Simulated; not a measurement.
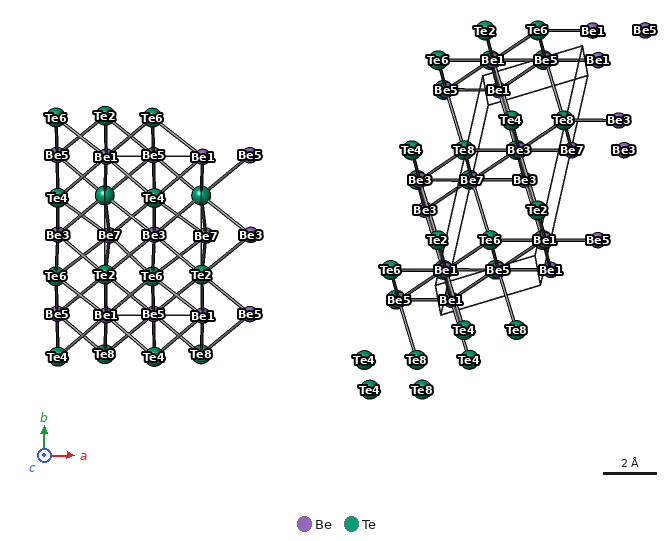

Two geometries of crystalline BeTe (built on the LiH-225 type type), drawn at one scale. One is the start of a relaxation, the other its converged end. The picture is a ball-and-stick view of the cell of the calculation, reduced to other axes, seen along the c axis. Lengths and directions refer to the drawn axes.

Theory: DFT, PBEsol, plane waves, PAW. Settings: plane-wave cutoff 420 eV; k-point mesh 6 × 6 × 6; occupations fermi dirac; smearing width 0.05 eV; no spin polarisation; cell and atoms relaxed; force threshold 0.01 eV/Å; at most 120 steps.

Question: Which one is relaxed?

Answer: The right one is the relaxed one. Case: shaken. The largest move relative to the cell is that of Te8, 0.74 Å roughly along [−1 −2 0]. Largest moves by element: Te 0.74 Å, Be 0.70 Å. Cell: a 3.677 → 3.965 Å (+7.8 %), b 6.464 → 8.861 Å (+37.1 %), c 6.583 → 6.862 Å (+4.2 %), α 69.5° → 58.9°, β 89.4° → 90.0°, γ 89.9° → 63.4°. Volume +20.1 %. Among the contacts that change: Te2–Be3 2.600 → 4.649 Å, Be1–Te8 2.608 → 4.646 Å, Be1–Te4 2.615 → 4.649 Å, Be3–Te6 2.647 → 4.647 Å. Near contacts open, among them: Be1–Te4 (2.62 → 4.65 Å), Be1–Te8 (2.61 → 4.65 Å), Be3–Te6 (2.65 → 4.65 Å), Be5–Te8 (2.68 → 4.65 Å). Bond angles that change, for instance: Te2–Be5–Te8 179.0° → 109.5°, Te2–Be3–Te8 177.8° → 109.5°, Te4–Be1–Te6 177.2° → 109.5°. The space group (tolerance 0.01 Å) goes from P1 (No. 1) to F-43m (No. 216). After 22 accepted moves (26 points after the start) the energy has fallen by 469 meV per atom. The largest force component goes from 0.55 to under 0.0001 eV/Å. The pressure goes from 1.89 to 0.00 GPa. The line search rejected the trial step at point 1 of the run, counted from 0. At 3 points the geometry stayed and the basis and grid were re-selected for the new cell (energy shift of 49.3 meV per atom at most each time).

Run time: the PBEsol relaxation behind this (8 atoms in its input) took 11 min of wall time on 2 threads of Arm Neoverse V2, with a peak memory of 0.88 GiB. Launch command: `dft run input.yaml --threads 2 --pin off --max-ram 2211MiB --backend cpu --events-out ev --progress --plain --runs-dir out`. The host was shared, so the time is rough. The program was a development build.
